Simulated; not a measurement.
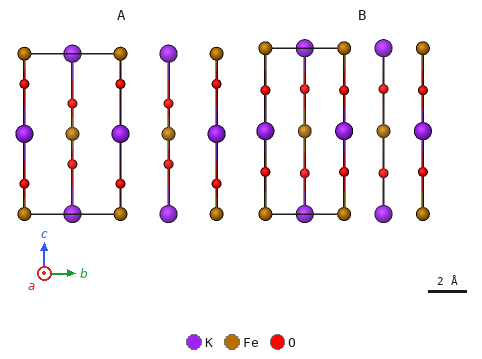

Two geometries of crystalline KFeO2 (a generated structure, set up in I4/mmm) (coarse preliminary run), drawn at one scale. One is the start of a relaxation, the other its converged end. A ball-and-stick model of the conventional cell (2 times the calculation's cell), repeated 1 × 2 × 1 with one cell outlined, seen along the a axis. Lengths and directions refer to the drawn axes.

Computed with an electronic-structure code, DFT PBE, scalar-relativistic, plane waves, PAW. (plane-wave cutoff 420 eV; k-point mesh 6 × 6 × 6; occupations gaussian; smearing width 0.1 eV; collinear spin; cell and atoms relaxed; force threshold 0.04 eV/Å; at most 70 steps)

Q: Which one is relaxed?

A: Structure A is the relaxed one. The largest moves relative to the cell, 0.56 Å, are those of O atoms. Fe and K stay in place. The drawn cell changes as follows: a = b 4.206 → 5.133 Å (+22.0 %), c 8.857 → 8.565 Å (−3.3 %); the volume changes by +44.0 %. Near-neighbour distances that change, for instance: Fe–K 2.974 → 3.629 Å, Fe–O 2.249 → 1.619 Å, K–O 2.179 → 2.664 Å. The space group stays I4/mmm (No. 139). After 12 accepted moves (15 points after the start) the energy has fallen by 1440 meV per atom. The largest force component goes from 5.5 to 0.0031 eV/Å. The pressure goes from −1.61 to 0.06 GPa. The SCF was repeated 3 times at an unchanged geometry on a basis and grid sized afresh for the cell, which shifted the energy by 27.4 meV per atom at most. Cost: 87 s on 1 thread of Intel(R) Xeon(R) 6975P-C (Granite Rapids), with other jobs on the host, peak memory 0.51 GiB.
